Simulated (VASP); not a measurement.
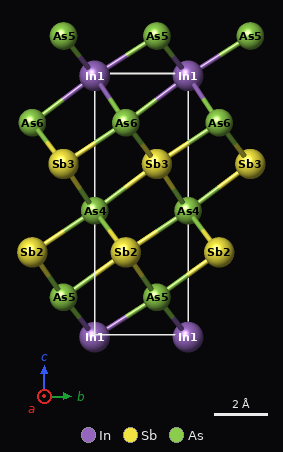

Solid InSb₂As₃ (a generated structure, set up in P3m1), before the relaxation. Style: ball-and-stick. Shown: the cell of the calculation, along the a axis.

The run lets cell and atoms move.

All numbers below come from VASP, Kohn-Sham DFT of a periodic cell, PBE, VASP PAW PBE potentials, recommended.

Input file:
```
SYSTEM = InSb2As3
PREC = Accurate
ENCUT = 520
EDIFF = 1E-6
ISMEAR = 0
SIGMA = 0.1
LREAL = .FALSE.
LASPH = .TRUE.
NELM = 120
ALGO = Normal
ISIF = 3
LWAVE = .FALSE.
LCHARG = .FALSE.
GGA = PE
IBRION = 2
NSW = 90
EDIFFG = -0.01
KPAR = 4
```

Command:
```bash
cat potpaw_PBE.64/In_d/POTCAR potpaw_PBE.64/Sb/POTCAR potpaw_PBE.64/As/POTCAR > POTCAR
mpirun -np 4 vasp_std > vasp.out
```

The structure:
```xyz
6
Lattice="4.1233 0.0000 0.0000 -2.0616 3.5709 0.0000 0.0000 0.0000 9.9880" Properties=species:S:1:pos:R:3 pbc="T T T"
In    0.0000    0.0000    9.8990
Sb    2.0616    1.1903    3.1500
Sb    0.0000    2.3806    6.5290
As    0.0000    0.0000    4.7420
As    0.0000    2.3806    1.4330
As    2.0616    1.1903    8.1060
```

> Predict the outcome.

The atom that moves furthest relative to the cell is In1 (0.095 Å along −c). Largest moves by element: In 0.095 Å, As 0.069 Å, Sb 0.041 Å. The volume changes by +0.4 %, with a = b 4.123 → 4.136 Å (+0.3 %), c 9.988 → 9.965 Å (−0.2 %). Among the contacts that change: In1–As5 2.826 → 2.910 Å, In1–As6 2.980 → 2.909 Å, Sb3–As4 2.977 → 2.915 Å, Sb2–As4 2.864 → 2.917 Å. Among the angles between lasting bonds that change: As5–In1–As6 175.6° → 180.0°, In1–As6–Sb3 176.5° → 179.8°, As5–In1–As5 93.7° → 90.5°. The space group (tolerance 0.01 Å) goes from P3m1 (No. 156) to P-3m1 (No. 164). After 12 geometry steps the energy has fallen by 19.2 meV per cell of the calculation. The largest force component goes from 0.2 to 0.0057 eV/Å. Pressure: 0.48 GPa at the start and 0.00 GPa at the end. It ran on 4 threads of Intel(R) Xeon(R) Platinum 8488C (Sapphire Rapids) (shared host).

Step by step:

| step | E − E(0), meV/atom | largest force component, eV/Å | pressure, GPa | volume, Å³/atom |
| --- | --- | --- | --- | --- |
| 0 | 0.00 | 0.1959 | 0.48 | 24.510 |
| 1 | -0.74 | 0.1544 | -0.25 | 24.770 |
| 2 | -0.74 | 0.1506 | -0.29 | 24.784 |
| 3 | -1.35 | 0.1257 | -0.25 | 24.742 |
| 4 | -2.54 | 0.1003 | 0.00 | 24.616 |
| 5 | -1.63 | 0.2452 | 0.65 | 24.364 |
| 6 | -2.76 | 0.1423 | 0.15 | 24.544 |
| 7 | -3.12 | 0.0585 | -0.12 | 24.653 |
| 8 | -3.12 | 0.0483 | -0.17 | 24.667 |
| 9 | -3.11 | 0.0361 | 0.20 | 24.531 |
| 10 | -3.18 | 0.0236 | 0.00 | 24.601 |
| 11 | -3.19 | 0.0137 | 0.00 | 24.600 |
| 12 | -3.20 | 0.0057 | 0.00 | 24.600 |

After the run, drawn alike:

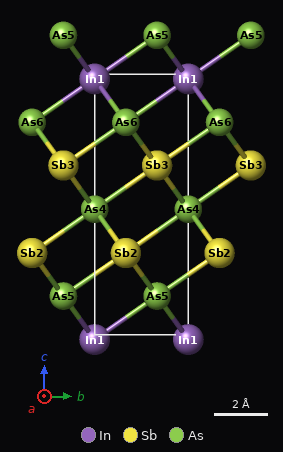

The PBE cell relaxation behind this (6 atoms in its input) took 3.1 min (wall time) on 4 MPI ranks of Intel Xeon Platinum 8488C (Sapphire Rapids). The machine was shared with other jobs.
